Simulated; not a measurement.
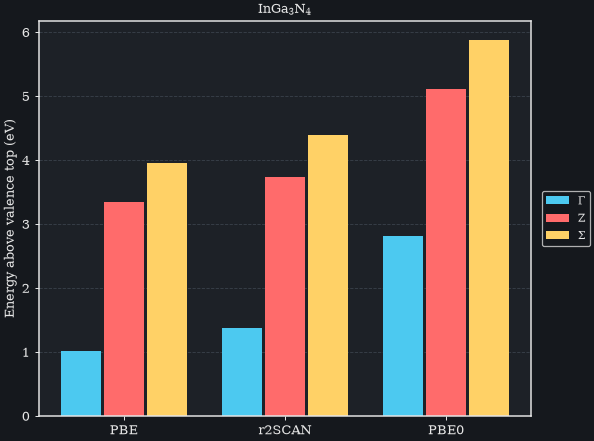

Lowest conduction level at each named k point, counted from the valence-band top at Γ, by several methods on one cell of InGa₃N₄ (ordered alloy on zincblende lattice), space group I-42m (No. 121), 8 atoms in the primitive cell, relaxed with r2SCAN; a = 4.629 Å, c = 9.201 Å (tetragonal axes). All runs are without spin-orbit coupling and carry no moments. In reduced coordinates of the cell that was run, Z is (0.5, 0.5, −0.5) and Σ is (−0.313, 0.313, 0.313). The cell is at 6 GPa in PBE.

```csv
method,program,Γ (eV),Z (eV),Σ (eV)
PBE,unnamed code,1.01,3.34,3.96
r2SCAN,unnamed code,1.37,3.74,4.40
PBE0,unnamed code,2.82,5.11,5.88
```

Estimate the HSE06 values. It was run as: HSE06, built-in PAW set, 4×4×4 k mesh, 420 eV cutoff, fixed occupations.

HSE06 screens off the long-range part of PBE0's exact exchange, so it lies between PBE and PBE0, here 0.67 eV under PBE0 at Γ. HSE06 gives 2.15 eV at Γ, 4.39 eV at Z and 5.15 eV at Σ, which is +1.14 eV from PBE at Γ.

Does HSE06 shift these levels rigidly from PBE?

The shifts are +1.14 eV at Γ, +1.05 eV at Z and +1.19 eV at Σ, and at points that aren't plotted +1.34 eV (X), +1.35 eV (N), +1.39 eV (P) and +1.34 eV (Y): over the named points that both runs hold, a spread of 0.33 eV on a mean of 1.26 eV, so one shift describes them only roughly.

How do the methods rank at Γ?

From low to high: PBE 1.01, r2SCAN 1.37, HSE06 2.15, PBE0 2.82 eV.

Settings. PBE: built-in PAW set, 8×8×8 k mesh, 420 eV cutoff, Fermi-Dirac smearing of 0.02 eV. r2SCAN: built-in PAW set, 8×8×8 k mesh, 500 eV cutoff, fixed occupations. PBE0: built-in PAW set, 4×4×4 k mesh, 420 eV cutoff, fixed occupations.

The cell was built by a generator and needn't be a form met in nature. r2SCAN, HSE06 and PBE0: the PAW data sets were made with another functional. LDA, GGA and most meta-GGA functionals understate gaps. HSE06 and PBE0: the k mesh is coarse, so the values aren't converged, least of all with exact exchange. In reduced coordinates of the cell that was run, X is (0, 0, 0.5), N is (0, 0.5, 0), P is (0.25, 0.25, 0.25) and Y is (−0.127, 0.127, 0.5).

Wall time of the runs with 8 atoms in the input: PBE band structure, 15 s; r2SCAN single point, 24 s; PBE0 single point, 1.8 min; HSE06 single point, 1.8 min. They ran on 4 threads of Arm Neoverse V1. Launch command: `dft run input.yaml --threads 4 --pin off --max-ram 6451MiB --backend cpu --events-out ev --progress --plain --runs-dir out`. This isn't a like-for-like benchmark. The hosts were shared with other jobs. The program was a development build.
